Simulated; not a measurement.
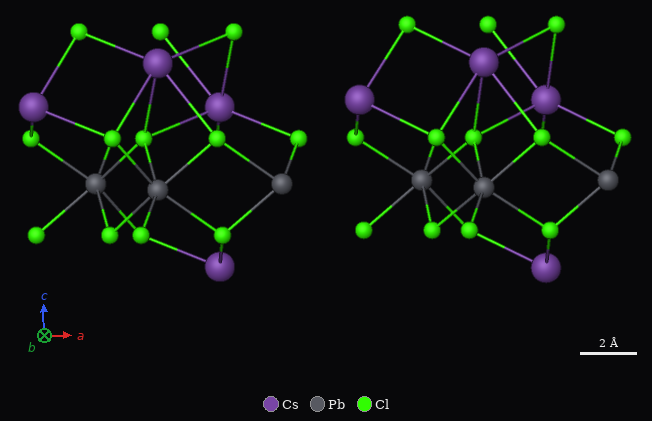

Two geometries of crystalline CsPbCl$_{3}$ (built on the NaNbO3-148 type type), drawn at one scale. One is the start of a relaxation, the other its converged end. Style: ball-and-stick. Shown: the atoms within 5.8 Å of the atom that moves most (axes of the conventional cell (3 times the calculation's cell)), along the b axis. Lengths and directions refer to the drawn axes.

These are results of DFT, r2SCAN+rVV10, plane waves, PAW, not measurements. (plane-wave cutoff 500 eV; k-point mesh 4 × 4 × 4; occupations fermi dirac; smearing width 0.03 eV; no spin polarisation; cell and atoms relaxed; force threshold 0.01 eV/Å; at most 120 steps)

> Which geometry has the lower energy?

The left one is the relaxed one. The largest moves relative to the cell, 0.16 Å, are those of Cl atoms. By element the largest moves are Cl 0.16 Å, Cs 0.12 Å, Pb 0.02 Å. The volume changes by −1.2 %, with a = b 7.713 → 7.706 Å (−0.1 %), c 22.106 → 21.881 Å (−1.0 %). Among the contacts that change: Cl–Pb 2.851 → 2.889 Å, Cl–Cs 3.373 → 3.401 Å, Cl–Pb 2.930 → 2.904 Å, Cl–Cs 3.488 → 3.498 Å. Bond angles that change, for instance: Cl–Cs–Cl 87.7° → 82.0°, Cs–Cl–Pb 122.1° → 116.4°, Cl–Pb–Cl 103.5° → 109.2°. The space group stays R-3 (No. 148). Over 5 accepted moves (7 points after the start) the energy falls by 18.6 meV per cell of the calculation. The largest force component goes from 0.057 to 0.0077 eV/Å. The pressure goes from 0.27 to 0.00 GPa. The line search rejected the trial step at point 4 of the run, counted from 0. The SCF was repeated once at an unchanged geometry on a basis and grid sized afresh for the cell, which shifted the energy by 0.2 meV per cell of the calculation at most. Cost: 3 min on 4 threads of Arm Neoverse V1, on a shared host, peak memory 2.7 GiB.
